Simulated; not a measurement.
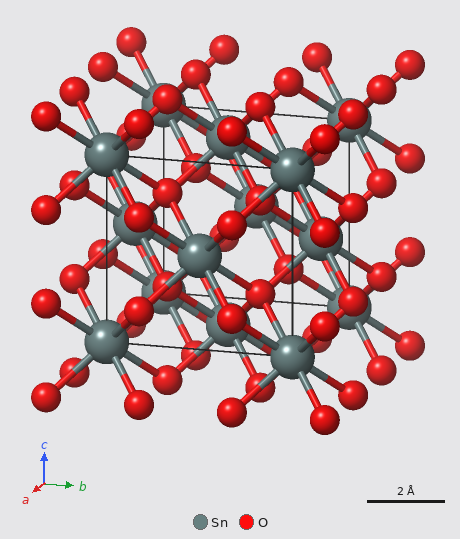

Reference structure: crystalline SnO₂ (built on the fluorite type) at its r2SCAN-relaxed geometry. Style: ball-and-stick. Shown: the conventional cell (4 times the calculation's cell), slightly off an axis. Lengths and directions refer to the drawn axes.

Level of theory: DFT, PBE, plane waves, PAW. (plane-wave cutoff 420 eV; k-point mesh 8 × 8 × 8; occupations fermi dirac; smearing width 0.02 eV; no spin polarisation)

Now this is done to it. The cell is strained by −0.6 % along c and +3.0 % across it (volume +5.5 %). The atoms and the free axis were relaxed with r2SCAN under that strain, and this is a single point on that geometry.

Input
```yaml
crystal:
  lattice:
    - [0.0, 2.6094709804, 2.5186335228]
    - [2.6094709804, 0.0, 2.5186335228]
    - [2.6094709804, 2.6094709804, 0.0]
  atoms:
    - { symbol: Sn, position: [0.0, 0.0, 0.0] }
    - { symbol: O, position: [0.25, 0.25, 0.25] }
    - { symbol: O, position: [0.75, 0.75, 0.75] }
kpoints:
  mp_grid: { grid: [8, 8, 8] }
  band_path:
    path:
      - [0.0, 0.0, 0.0]
      - [0.5, 0.0, 0.5]
      - [0.625, 0.25, 0.625]
      - [0.375, 0.375, 0.75]
      - [0.5, 0.5, 0.5]
      - [0.5, 0.25, 0.75]
    npoints: 1
hamiltonian:
  xc: pbe
scf:
  occupations: { method: fermi_dirac, width: 0.02 }
  n_extra_bands: 4
output:
  forces: true
  stress: true
  eigenvalues: true
```

> What does the calculation give for the changed structure?

Energy change: −1.3 meV per atom. The pressure goes from 9.3 to −1.3 GPa. The principal stresses (compression positive) are 8.5 GPa along c and −6.2 GPa across it. All forces vanish by symmetry. Some distances before and after: O–Sn 2.194 → 2.234 Å. The space group (tolerance 0.01 Å) goes from Fm-3m (No. 225) to I4/mmm (No. 139).

Drawn alike, the variant:

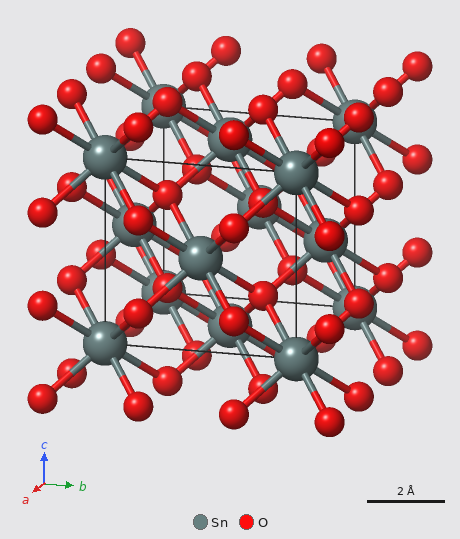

Timing: of two timed runs behind this (PBE single point; inputs of 3 atoms), the shorter needed 4.1 s of wall time and the longer 6.6 s, on 2 threads (processor not recorded). The program was a development build.
